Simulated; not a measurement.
## Mending a single-point calculation on GaSb

System: GaSb (P6₃mc, 4 atoms in the cell).
Method of the first run: DFT, PBE, plane waves, PAW.

The structure was built on a prototype by a generator. The geometry comes from this level: r2SCAN. Text and figures count atoms from 1; the logs count them from 0 in places.

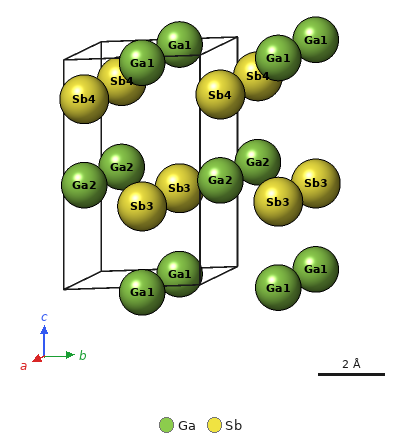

Fig. 1: The input geometry (spheres-only view of the cell of the calculation, repeated 2 × 2 × 1, seen slightly off an axis; atoms are numbered from 1 in the order of the input).

Input file, the first run:
```yaml
crystal:
  lattice:
    - [4.3236388108, 0.0, 0.0]
    - [-2.1618194054, 3.7443810469, 0.0]
    - [0.0, 0.0, 7.1199593586]
  atoms:
    - { symbol: Ga, position: [0.3333333333, 0.6666666667, 0.0004501398] }
    - { symbol: Ga, position: [0.6666666667, 0.3333333333, 0.5004501398] }
    - { symbol: Sb, position: [0.3333333333, 0.6666666667, 0.3745498602] }
    - { symbol: Sb, position: [0.6666666667, 0.3333333333, 0.8745498602] }
kpoints:
  mp_grid: { grid: [6, 6, 4] }
hamiltonian:
  xc: pbe
scf:
  occupations: { method: fermi_dirac, width: 0.02 }
  n_extra_bands: 0
output:
  forces: true
  stress: true
  eigenvalues: true
```

Launched with:
```bash
dft run input.yaml --threads 4 --pin off --max-ram 3686MiB --backend cpu --events-out ev --progress --plain --runs-dir out
```

Hardware: 4 CPU threads, shared host.

Output (the first run):
```
Error: inconsistent input (scf.n_extra_bands, scf.occupations.method): n_bands = 28 leaves no empty band above the 28 bands per channel that the deck's 56 electrons occupy, and the occupations search for the Fermi level (a smearing at a finite width, or tetrahedra): a level found among occupied bands alone can fill a metal as an insulator; raise scf.n_extra_bands until at least 29 bands are solved (omitted, it auto-derives to 34) (see scf.n_extra_bands in the input reference)
```

Question: Diagnose this run and give a change of the input that cures it.

Answer: Settings noted for this run: scf.n_extra_bands = 0. The program refused the input: “inconsistent input (scf.n_extra_bands, scf.occupations.method): n_bands = 28 leaves no empty band above the 28 bands per channel that the deck's 56 electrons occupy, and the occupations search for the Fermi level (a smearing at a finite width, or tetrahedra): a level found among occupied bands alone can fill a metal as an insulator …”

A run of the same system that converges differs from this input as follows (lines with − go, lines with + come):
```diff
-  n_extra_bands: 0
+  n_extra_bands: 5
```

Output, shortened to warnings, some set-up lines, iterations and results (the second run):
```
Basis set: ecut = 420 eV, 2249 PW (Γ), exchange–correlation on 60×60×96 points (8 copies of the dense FFT grid, shifted against one another)
Symmetry: 12 space group operations
k-points: 21 of 144 (time reversal used)
Initial density: superposition of atomic densities (neutral atoms: chi_scale 0, normalization atom), corrected by the library's trained network
[...]
SCF iter   1: F=—  HF=-20535.574717 eV  |F-HF|=—  |Δ(HF+E_count)|=         —  Δρ=1.14e-3  dr2=1.65e-3  ethr=1.77e-3  ⟨swp⟩=7.0  Hψ=2910  notcnv=0
SCF iter   2: F=—  HF=-20535.571731 eV  |F-HF|=—  |Δ(HF+E_count)|=   2.99e-3  Δρ=6.64e-4  dr2=6.88e-4  ethr=2.94e-6  ⟨swp⟩=2.0  Hψ=1510  notcnv=0  defer=5
SCF iter   3: F=—  HF=-20535.571788 eV  |F-HF|=—  |Δ(HF+E_count)|=   5.76e-5  Δρ=3.28e-4  dr2=1.82e-4  ethr=1.23e-6  ⟨swp⟩=2.0  Hψ=1044  notcnv=0  defer=7
SCF iter   4: F=—  HF=-20535.571937 eV  |F-HF|=—  |Δ(HF+E_count)|=   1.49e-4  Δρ=1.56e-4  dr2=2.56e-5  ethr=3.25e-7  ⟨swp⟩=3.0  Hψ=1191  notcnv=0  defer=7
SCF iter   5: F=—  HF=-20535.571919 eV  |F-HF|=—  |Δ(HF+E_count)|=   1.86e-5  Δρ=5.40e-5  dr2=3.69e-6  ethr=4.56e-8  ⟨swp⟩=2.0  Hψ=1263  notcnv=0  defer=7
SCF iter   6: F=—  HF=-20535.571924 eV  |F-HF|=—  |Δ(HF+E_count)|=   5.75e-6  Δρ=1.12e-5  dr2=2.08e-7  ethr=6.59e-9  ⟨swp⟩=2.0  Hψ=1054  notcnv=0  defer=7
SCF iter   7: F=-20535.571925 eV  HF=-20535.571925 eV  |F-HF|=1.03e-9  |Δ(HF+E_count)|=   3.74e-7  Δρ=2.79e-6  dr2=1.27e-8  ethr=1.79e-10  ⟨swp⟩=8.4  Hψ=2980  notcnv=0
SCF 1 converged in 7 iterations: F = -20535.571925 eV  dr2 = 1.27e-8
SCF converged after 7 iterations
Free energy (F): -20535.571925 eV
Harris-Foulkes:  -20535.571925 eV  (|F-HF|=1.03e-9)
Internal energy: -20535.571385 eV  (E = F + TS)
E sigma→0 (E₀):  -20535.571655 eV
Entropy (-TS):   -0.000539 eV (-0.135 meV/atom)
Fermi energy:    7.738822 eV
--- Per-component energies (eV) ---
  E_band       = -525.746758
  E_kinetic    = 646.078530
  E_local      = -7859.229947  (includes V_loc(G=0)·N_el)
  E_nonlocal   = 1574.485414
  E_hartree    = 3617.483128
  E_xc         = -414.642678
  E_vxc        = -307.943710  (∫ρ·V_xc dr)
  E_paw        = -13129.780252  (= ΣΔE_a)
  E_vpaw       = -1814.093917  (= ΣTr[D̂ρ^β])
  E_aug_tail   = -0.000222  (compensation charges beyond the density's cutoff)
  E_ewald      = -4969.965359
  E_smearing   = -0.000539  (= −TS)
  E_closure    = -0.000000  (closes the sum)
  Σ components = -20535.571925   (vs F -20535.571925, Δ=0.00e0)
--- Forces (eV/Å), atoms counted from 1 ---
  atom   1  Ga    -0.00000000    -0.00000000     0.01116158
  atom   2  Ga    -0.00000000     0.00000000     0.01116158
  atom   3  Sb    -0.00000000    -0.00000000    -0.01116191
  atom   4  Sb    -0.00000000     0.00000000    -0.01116191
  max |Σ_I F_I| component: 6.62e-7 eV/Å
--- Stress (GPa, compression-positive) ---
        1.986230       0.000000       0.000000
        0.000000       1.986230      -0.000000
        0.000000      -0.000000       1.966877
  P = ⅓ Tr σ = 1.9798 GPa (19.798 kbar)
```

The two runs side by side:

```tsv
quantity	the first run	the second run
outcome	refused	converged
free energy per atom (eV)	–	−5133.8930
gap on the mesh (eV)	–	0.00
pressure (GPa)	–	1.98
volume per atom (Å³)	–	28.82
largest force (eV/Å)	–	0.011
SCF iterations	–	7
irreducible k-points	–	21
plane waves at Γ	–	2249
```
